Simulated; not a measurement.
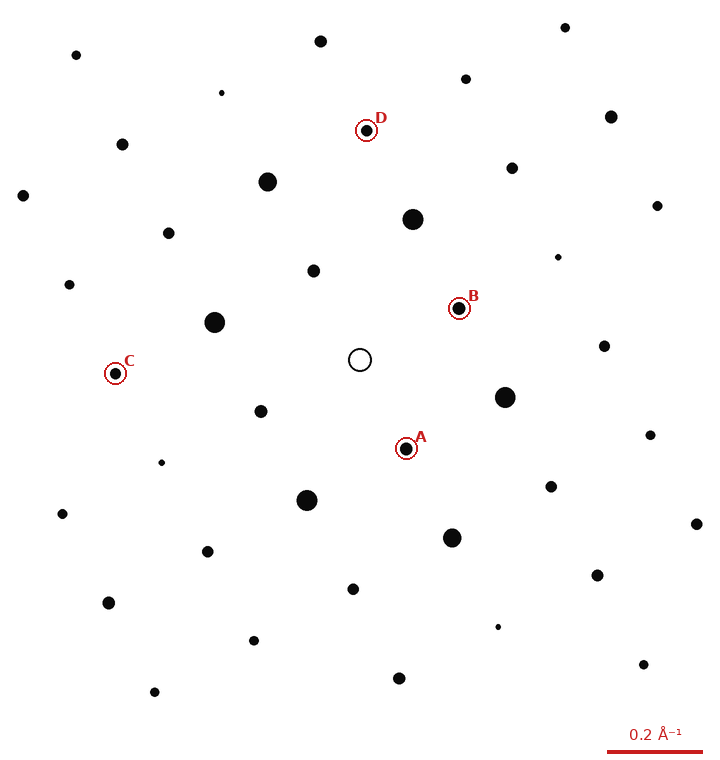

Computed electron diffraction pattern, 300 kV, single scattering only, B = 0.8 Å². The zone axis points towards the electron source and the pattern is seen from the source side.

The sample is LiEuPS₄, space group I-4 (No. 82), a = 6.635 Å, c = 8.423 Å. Structure: coordinates from a relaxation with the program, DFT, PAW plane waves, pbe; the starting structure was generated, so it need not be a known form of this composition.

Spot A is indexed -1 1 0 and spot B 0 0 2.

**What are the indices of the remaining marked spots?**

C = −A − 2B = 1 -1 -4 (d = 1.921 Å). D = −2A + B = 2 -2 2 (d = 2.049 Å).

**Give [uvw].**

The cross product of A and B is parallel to [110]; every spot obeys hu + kv + lw = 0.

The run behind this (7 atoms in its input) took 2.4 min on 2 threads of Arm Neoverse V2, with a peak memory of 0.54 GiB. The host was shared, and the program was a development build.
